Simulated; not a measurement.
Geometry relaxation, with input and output: BP (part 3 of 3)

BP (P1, 8 atoms in the cell); DFT, PBEsol, plane waves, PAW, no spin polarisation; cutoff 420 eV, 6×6×2 k-mesh, Fermi–Dirac smearing of 0.05 eV. The structure was built on a prototype by a generator.

Geometry of the input (Å; fractional positions):
```
4.1323  -1.6334  0.2609
4.1010  1.5539  0.2746
-1.9971  0.0541  7.8419
B  0.1635  0.0748  0.4644
B  0.8519  0.9420  0.0271
P  0.2609  0.3969  0.1287
P  0.6995  0.7201  0.3654
B  0.1093  0.0908  0.9749
B  0.9698  0.8340  0.5208
P  0.3685  0.3667  0.6277
P  0.7340  0.5846  0.8705
```

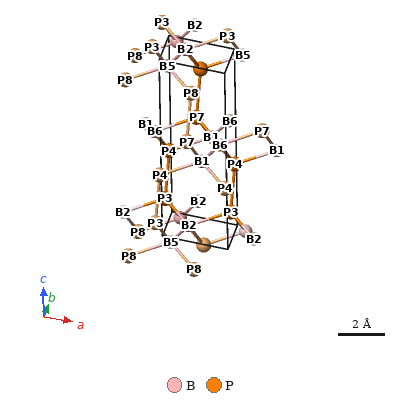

*The geometry at step 9 of the log (ball-and-stick view of the reduced cell, seen at an oblique angle; neighbours outside the cell are drawn fainter; atoms are numbered from 1 in the order of the input).*

**File rho_z.tsv, continued**
```
6.253973	1.681758e-1
6.402877	1.503065e-1
6.551781	1.383745e-1
6.700685	1.351335e-1
6.849589	1.412132e-1
6.998494	1.553819e-1
7.147398	1.742115e-1
7.296302	1.934960e-1
7.445206	2.124522e-1
7.594110	2.355205e-1
7.743014	2.674045e-1
7.891918	3.076968e-1
8.040822	3.514927e-1
8.189727	3.913350e-1
8.338631	4.190857e-1
8.487535	4.312200e-1
8.636439	4.323607e-1
8.785343	4.303184e-1
```

**File v_z.tsv**
```
# z_ang	v_es[eV]	v_tot[eV]
# format = dft-planar-average/11
# xc	pbesol
# density_cutoff_ev	1680
# datasets	B=:simpson_from_first_knot:soft:shift=-132863	P=:simpson_from_first_knot:soft:shift=-560312
# lattice	4.037838697	-1.622849412	0.133889191
# lattice	4.046953312	1.592920939	-0.179512688
# lattice	-2.566548361	-0.784112269	8.521664721
# sites	8
# site	5	0.631569261	-0.849662662	4.055112516
# site	5	6.351881841	0.371496423	0.121090287
# site	15	1.530906192	0.465857001	0.935320299
# site	15	5.452547364	-0.944026782	3.240886434
# site	5	-2.670592726	-0.429965269	8.249000135
# site	5	7.087502073	-0.831679522	4.448807846
# site	15	2.266534061	-0.737302915	5.263065682
# site	15	2.150371166	-0.524338869	7.434737972
0.000000	-2.455567e0	-1.456410e1
0.148904	-2.150908e0	-1.423386e1
0.297808	-1.721573e0	-1.372745e1
0.446712	-1.526184e0	-1.337820e1
0.595616	-1.519255e0	-1.317071e1
0.744521	-1.417746e0	-1.285269e1
0.893425	-1.166480e0	-1.231274e1
1.042329	-8.071944e-1	-1.153357e1
1.191233	-1.108056e-1	-1.028583e1
1.340137	1.127569e0	-8.407788e0
1.489041	2.879108e0	-6.018743e0
1.637945	4.909346e0	-3.428931e0
1.786849	6.787991e0	-1.083519e0
1.935754	8.112854e0	5.870846e-1
2.084658	8.785210e0	1.455849e0
2.233562	8.941074e0	1.661436e0
2.382466	8.639804e0	1.265795e0
2.531370	7.776220e0	1.591021e-1
2.680274	6.252276e0	-1.752500e0
2.829178	4.276222e0	-4.225168e0
2.978082	2.292975e0	-6.795479e0
3.126987	6.852278e-1	-9.052384e0
3.275891	-3.791025e-1	-1.073672e1
3.424795	-9.393979e-1	-1.181042e1
3.573699	-1.252990e0	-1.250083e1
3.722603	-1.469601e0	-1.297522e1
3.871507	-1.519069e0	-1.323394e1
4.020411	-1.555927e0	-1.346324e1
4.169315	-1.839068e0	-1.387622e1
4.318219	-2.281793e0	-1.437699e1
4.467124	-2.455546e0	-1.456408e1
4.616028	-2.150681e0	-1.423360e1
4.764932	-1.721221e0	-1.372704e1
4.913836	-1.525799e0	-1.337773e1
5.062740	-1.518879e0	-1.317024e1
5.211644	-1.417410e0	-1.285226e1
5.360548	-1.166245e0	-1.231242e1
5.509452	-8.070576e-1	-1.153335e1
5.658357	-1.107128e-1	-1.028566e1
5.807261	1.127636e0	-8.407660e0
5.956165	2.879157e0	-6.018645e0
6.105069	4.909385e0	-3.428854e0
6.253973	6.788022e0	-1.083460e0
6.402877	8.112879e0	5.871279e-1
6.551781	8.785227e0	1.455875e0
6.700685	8.941085e0	1.661450e0
6.849589	8.639806e0	1.265804e0
6.998494	7.776207e0	1.591017e-1
7.147398	6.252250e0	-1.752507e0
7.296302	4.276199e0	-4.225161e0
7.445206	2.292978e0	-6.795435e0
7.594110	6.852786e-1	-9.052279e0
7.743014	-3.789931e-1	-1.073653e1
7.891918	-9.391975e-1	-1.181013e1
8.040822	-1.252648e0	-1.250039e1
8.189727	-1.469148e0	-1.297467e1
8.338631	-1.518581e0	-1.323335e1
8.487535	-1.555454e0	-1.346268e1
8.636439	-1.838684e0	-1.387578e1
8.785343	-2.281588e0	-1.437675e1
```

**Trajectory as extended XYZ (Å, eV, eV/Å), 11 of the 16 frames kept, from step=1 to step=16**
```
8
Lattice="4.1322 -1.6334 0.2609 4.1010 1.5539 0.2746 -1.9971 0.0541 7.8419" Properties=species:S:1:pos:R:3:forces:R:3 step=1 energy=-3566.45717 pressure_GPa=3.32
B     0.0547   -0.1257    3.7053   -1.5029   1.6812   0.3983
B     7.3293    0.0739    0.6931    1.8804   0.9351  -0.7239
P     2.4486    0.1976    1.1860   -1.2294  -1.6954  -0.2637
P     5.1140   -0.0038    3.2455   -1.3627  -1.3680  -0.8658
B    -1.1227    0.0152    7.6983   -2.6371  -3.6008   1.6566
B     6.3875   -0.2599    4.5660    5.4664   5.4380  -1.8385
P     1.7727    0.0019    5.1191   -2.1530  -5.5923   2.8355
P     3.6920   -0.2435    7.1785    1.5382   4.2024  -1.1985
8
Lattice="3.9806 -1.5268 0.1420 4.0191 1.6174 0.0959 -2.2279 -0.1399 7.8919" Properties=species:S:1:pos:R:3:forces:R:3 step=3 energy=-3568.81706 pressure_GPa=3.29
B    -0.0247   -0.0451    3.7321    0.9283   0.3158   0.0951
B     7.0595    0.1152    0.4057   -0.2733  -0.0925  -0.1473
P     2.1912    0.1167    1.0532   -0.2201  -0.0214   0.0975
P     4.8721   -0.0081    3.1138    0.1022  -0.6659  -0.2028
B    -1.5697   -0.2090    7.6714   -0.1236  -0.4571   0.3780
B     6.4107   -0.1011    4.3312   -0.2559   0.8991  -0.0075
P     1.6697   -0.0489    5.0750   -0.3504  -0.6692  -0.2321
P     3.1901   -0.2383    6.9977    0.1926   0.6912   0.0191
8
Lattice="4.0512 -1.4867 0.0653 4.1210 1.6611 0.0245 -2.4235 -0.1494 8.0948" Properties=species:S:1:pos:R:3:forces:R:3 step=4 energy=-3569.16465 pressure_GPa=-0.16
B     0.0588   -0.0480    3.7516    0.3956  -0.2554   0.3154
B     7.0759    0.1778    0.3316   -0.1288  -0.2062  -0.2376
P     2.1021    0.1331    1.0692   -0.0418   0.2514   0.0922
P     5.0303   -0.0202    3.0410    0.2587  -0.1661  -0.2508
B    -1.9003   -0.1915    7.9542   -0.1713  -0.0062   0.1332
B     6.6430    0.0046    4.2211   -0.6134   0.3246   0.1947
P     1.7408   -0.0330    5.0269    0.5579  -0.0826  -0.0625
P     2.9716   -0.1372    7.1867   -0.2569   0.1405  -0.1847
8
Lattice="4.0712 -1.4611 -0.0310 4.1496 1.6572 -0.0885 -2.6538 -0.1999 8.3843" Properties=species:S:1:pos:R:3:forces:R:3 step=5 energy=-3569.46469 pressure_GPa=-0.43
B     0.1033   -0.1176    3.8696    0.1817  -0.3227   0.2224
B     6.9805    0.2068    0.1482   -0.3812  -0.1541  -0.0745
P     1.9934    0.1650    1.0460   -0.1555   0.2699   0.1178
P     5.0762   -0.1046    2.9776    0.3853  -0.0118  -0.1639
B    -2.2790   -0.2102    8.2746    0.0608   0.2432  -0.0967
B     6.7130    0.0162    4.1409   -0.3020   0.0309   0.1300
P     1.8023   -0.0502    5.0581    0.4670   0.0575   0.3629
P     2.6138   -0.1300    7.3661   -0.2561  -0.1128  -0.4980
8
Lattice="3.9952 -1.5209 -0.0771 4.0551 1.6487 -0.2440 -2.8151 -0.4587 8.5026" Properties=species:S:1:pos:R:3:forces:R:3 step=7 energy=-3570.32140 pressure_GPa=1.33
B     0.2737   -0.4360    3.9784    0.2605  -0.1086  -0.4443
B     6.5496    0.2634   -0.0858   -0.2749   0.1853   0.3673
P     1.7005    0.3124    0.9576   -0.0387   0.3105  -0.1607
P     5.1283   -0.4879    2.9229   -0.0597  -0.2409   0.1844
B    -2.7026   -0.3352    8.2895   -0.1567   0.1359  -0.1821
B     6.7048   -0.2622    4.1044    0.4081  -0.1354  -0.0413
P     1.9476   -0.2680    5.1037    0.0181  -0.2360  -0.0560
P     2.0654   -0.3234    7.2659   -0.1567   0.0891   0.3327
8
Lattice="4.0425 -1.6626 0.1808 4.0270 1.5655 -0.1499 -2.4877 -0.8099 8.4757" Properties=species:S:1:pos:R:3:forces:R:3 step=9 energy=-3570.93811 pressure_GPa=-0.11
B     0.6851   -0.8806    4.0409    0.0323   0.0037   0.1423
B     6.3240    0.3154    0.1923   -0.0607  -0.0009  -0.1688
P     1.5112    0.4419    0.9409    0.0913  -0.0217   0.1185
P     5.4966   -1.0085    3.2869   -0.0908   0.0576  -0.0301
B    -2.6062   -0.4700    8.2112   -0.0345   0.0212  -0.0089
B     7.1255   -0.8941    4.4919    0.0186  -0.0142   0.0894
P     2.3176   -0.7669    5.2712   -0.0869  -0.0880  -0.0706
P     2.2001   -0.5949    7.4437    0.1306   0.0424  -0.0717
8
Lattice="4.0308 -1.5987 0.1870 4.0425 1.5775 -0.1167 -2.4614 -0.7622 8.6485" Properties=species:S:1:pos:R:3:forces:R:3 step=10 energy=-3570.88771 pressure_GPa=-0.86 accepted=F
B     0.6943   -0.8299    4.1532   -0.3747  -0.0041  -0.0333
B     6.3295    0.3724    0.2039    0.3751   0.0035   0.0331
P     1.5200    0.4645    0.9893   -0.0028  -0.0255  -0.2792
P     5.5039   -0.9221    3.3678    0.0026   0.0268   0.2794
B    -2.5537   -0.4128    8.3840   -0.3736  -0.0009  -0.0365
B     7.1162   -0.8065    4.6216    0.3730   0.0009   0.0366
P     2.3063   -0.7146    5.4071   -0.0053  -0.0267  -0.2838
P     2.2561   -0.5047    7.5984    0.0057   0.0260   0.2836
8
Lattice="4.0423 -1.6318 0.1462 4.0446 1.5850 -0.1616 -2.5364 -0.7656 8.4940" Properties=species:S:1:pos:R:3:forces:R:3 step=11 energy=-3570.96083 pressure_GPa=-0.19
B     0.6480   -0.8452    4.0457    0.0357   0.0035   0.0346
B     6.3528    0.3562    0.1476   -0.0393   0.0036  -0.0343
P     1.5291    0.4579    0.9403    0.0172  -0.0045  -0.0113
P     5.4715   -0.9471    3.2522   -0.0156   0.0132   0.0285
B    -2.6419   -0.4159    8.2262    0.0231   0.0045  -0.0077
B     7.1060   -0.8326    4.4608   -0.0208  -0.0100   0.0112
P     2.2842   -0.7312    5.2598   -0.0162  -0.0213  -0.0424
P     2.1800   -0.5170    7.4284    0.0159   0.0110   0.0213
8
Lattice="4.0421 -1.6239 0.1450 4.0482 1.5877 -0.1604 -2.5371 -0.7622 8.4926" Properties=species:S:1:pos:R:3:forces:R:3 step=13 energy=-3570.96180 pressure_GPa=-0.00
B     0.6482   -0.8404    4.0498    0.0006   0.0008   0.0020
B     6.3555    0.3667    0.1426   -0.0005   0.0001  -0.0011
P     1.5312    0.4631    0.9395   -0.0028   0.0004   0.0006
P     5.4725   -0.9368    3.2529    0.0025   0.0001  -0.0010
B    -2.6412   -0.4093    8.2238    0.0008  -0.0001   0.0007
B     7.1078   -0.8260    4.4613   -0.0009  -0.0008  -0.0016
P     2.2835   -0.7295    5.2583   -0.0020  -0.0004   0.0010
P     2.1830   -0.5057    7.4268    0.0023  -0.0002  -0.0007
8
Lattice="4.0378 -1.6228 0.1339 4.0470 1.5929 -0.1795 -2.5665 -0.7841 8.5217" Properties=species:S:1:pos:R:3:forces:R:3 step=15 energy=-3571.00268 pressure_GPa=0.01
B     0.6316   -0.8497    4.0551    0.0015  -0.0007   0.0037
B     6.3519    0.3715    0.1211   -0.0015   0.0016  -0.0038
P     1.5309    0.4659    0.9353    0.0052  -0.0004   0.0006
P     5.4525   -0.9440    3.2409   -0.0052   0.0009  -0.0007
B    -2.6706   -0.4300    8.2490    0.0014  -0.0018   0.0036
B     7.0875   -0.8317    4.4488   -0.0015   0.0009  -0.0035
P     2.2665   -0.7373    5.2631    0.0051  -0.0011   0.0004
P     2.1504   -0.5243    7.4347   -0.0051   0.0006  -0.0003
8
Lattice="4.0378 -1.6228 0.1339 4.0470 1.5929 -0.1795 -2.5665 -0.7841 8.5217" Properties=species:S:1:pos:R:3:forces:R:3 step=16 energy=-3571.00289 pressure_GPa=0.01
B     0.6316   -0.8497    4.0551    0.0016  -0.0008   0.0037
B     6.3519    0.3715    0.1211   -0.0015   0.0017  -0.0038
P     1.5309    0.4659    0.9353    0.0052  -0.0004   0.0006
P     5.4525   -0.9440    3.2409   -0.0052   0.0009  -0.0007
B    -2.6706   -0.4300    8.2490    0.0014  -0.0018   0.0036
B     7.0875   -0.8317    4.4488   -0.0015   0.0009  -0.0035
P     2.2665   -0.7373    5.2631    0.0052  -0.0011   0.0005
P     2.1504   -0.5243    7.4347   -0.0052   0.0005  -0.0004
```

**Results in brief**

| quantity | value |
| --- | --- |
| outcome | converged |
| space group (tolerance 0.01 Å) | P1 (1) → C2/m (12) |
| electrons treated | 32 |
| free energy | −3571.0029 eV |
| Fermi energy | 7.757 eV |
| band gap | 0.36 eV |
| pressure | 0.01 GPa |
| final volume | 109.58 Å³ |
| largest force (length of the vector) at the end | 0.005 eV/Å |
| final cell | a = 4.354 Å, b = 4.353 Å, c = 8.934 Å, α = 109.79°, β = 101.79°, γ = 43.57° |
| hardware | 2 threads of AMD EPYC (Zen 3), 64 GiB of memory available, shared host |
| wall time | 69 s (CPU time 2.2 min) |
| peak memory | 0.46 GiB |
